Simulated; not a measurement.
System ThSi (space group Fm-3m, No. 225); source of the atomic positions: the input geometry of an electronic-structure calculation (not necessarily at equilibrium); the starting structure was generated, so it need not be a known form of this composition.

```cif
data_structure
_symmetry_space_group_name_H-M 'P 1'
_symmetry_Int_Tables_number 1
_cell_length_a 5.9672
_cell_length_b 5.9672
_cell_length_c 5.9672
_cell_angle_alpha 90.000
_cell_angle_beta 90.000
_cell_angle_gamma 90.000
_cell_volume 212.48
loop_
_atom_site_label
_atom_site_type_symbol
_atom_site_fract_x
_atom_site_fract_y
_atom_site_fract_z
_atom_site_occupancy
Th1 Th 0.50000 0.00000 0.00000 1
Si1 Si 0.00000 0.00000 0.00000 1
Th2 Th 0.50000 0.50000 0.50000 1
Si2 Si 0.00000 0.50000 0.50000 1
Th3 Th 0.00000 0.00000 0.50000 1
Si3 Si 0.50000 0.00000 0.50000 1
Th4 Th 0.00000 0.50000 0.00000 1
Si4 Si 0.50000 0.50000 0.00000 1
```

Describe the stacking along [111], with columns A (0, 0), B (1/3, 2/3), C (2/3, 1/3) of the hexagonal mesh spanned by (a − b)/2 and (b − c)/2.

Si(A) – Th(C) – Si(B) – Th(A) – Si(C) – Th(B) (six layers in 10.34 Å).

Si layers alone: ABC, the cubic close-packed type.

Th: three octahedral sites in each hexagonal cell.

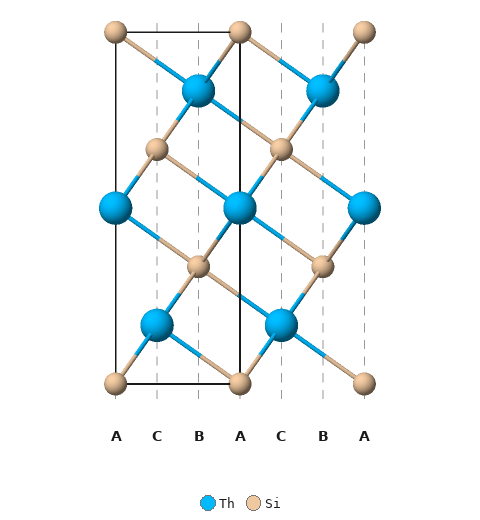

The picture looks along a close-packed row of the hexagonal mesh; [111] points upwards. The dashed lines mark the three columns A (0, 0), B (1/3, 2/3) and C (2/3, 1/3). The box is the hexagonal cell of the face-centred cubic lattice. The sequence starts with the first layer at or above the cell's origin.

Timing: a run of the PBEsol single point behind this (2 atoms in its input) took 1.5 s of wall time on 4 threads (processor not recorded). The program was a development build.
